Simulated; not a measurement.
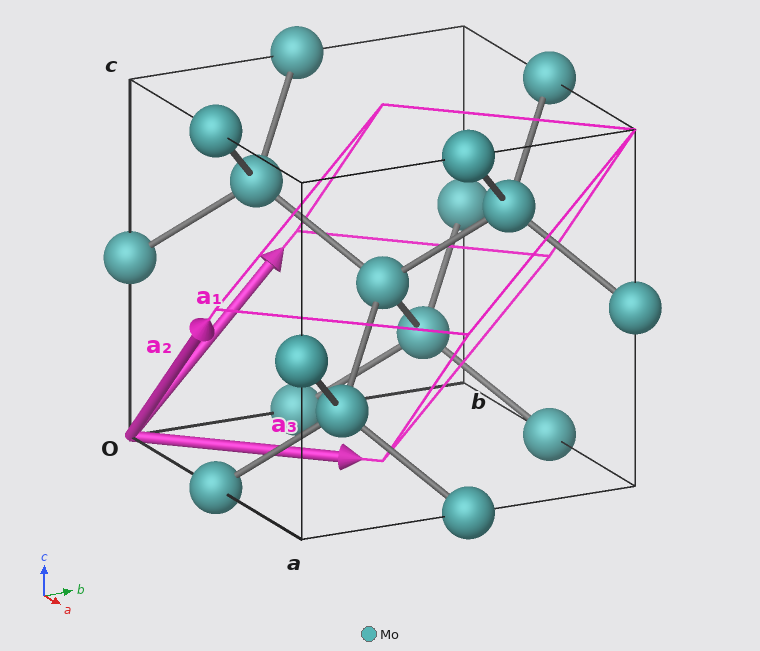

Crystal: Mo, the input geometry of an electronic-structure calculation (not necessarily at equilibrium); the starting structure was generated, so it need not be a known form of this composition. The conventional cell (thin) and a primitive cell (coloured, vectors a₁, a₂, a₃). Symmetry computed with spglib at a tolerance of 0.002 Å; standard conventional cell.

a = 5.688 Å, b = 5.688 Å, c = 5.688 Å, α = 90.00°, β = 90.00°, γ = 90.00°.

**What is the centring, and how are the primitive vectors built?**

F, face-centred cubic, with lattice points at (0, 0, 0), (1/2, 1/2, 0), (1/2, 0, 1/2), (0, 1/2, 1/2). a₁ = 1/2 b + 1/2 c; a₂ = 1/2 a + 1/2 c; a₃ = 1/2 a + 1/2 b.

**Give the primitive cell's size and content.**

Edges 4.022, 4.022, 4.022 Å; angles 60.00°, 60.00°, 60.00°; volume 46.01 Å³, 1/4 of the conventional cell; 2 of its 8 atoms.

The run behind this (2 atoms in its input) took 36 s of wall time on one thread (processor not recorded). The program was a development build.
